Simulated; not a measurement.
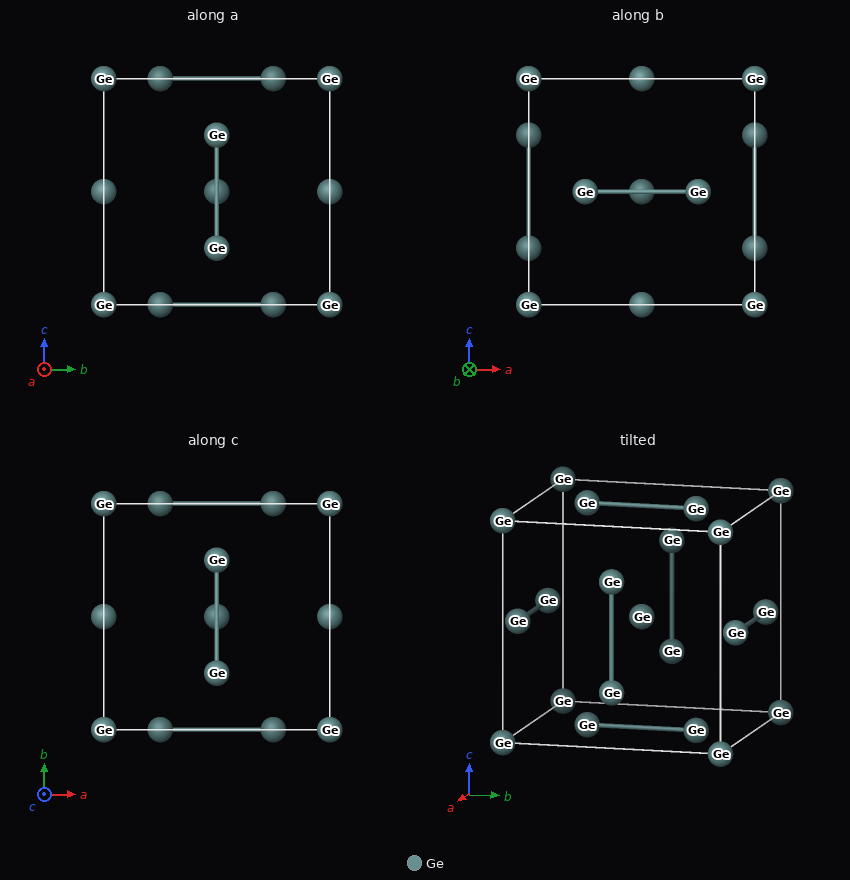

We look at a ball-and-stick model of the crystal along the a axis, along the b axis, along the c axis and slightly off an axis. Thin lines show the conventional unit cell, with boundary atoms drawn in all their periodic places.

Lattice parameters: a = 5.289 Å, b = 5.289 Å, c = 5.289 Å, α = 90.00°, β = 90.00°, γ = 90.00°.

Write the structure as a table of Wyckoff sites.

Space group Pm-3n (No. 223).
```json
{"atom": "Ge", "site": "2a", "x": "0.0000", "y": "0.0000", "z": "0.0000"}
{"atom": "Ge", "site": "6c", "x": "0.2500", "y": "0.0000", "z": "0.5000"}
```

It derives from a structure type filled with this element by a generator (whether the element takes this form wasn't checked). The structure drawn was relaxed with DFT, LDA (PW92), plane waves (420 eV) with PAW, scalar-relativistic.

The run behind this (8 atoms in its input) took 22 s on 2 threads (processor not recorded). The program was a development build.
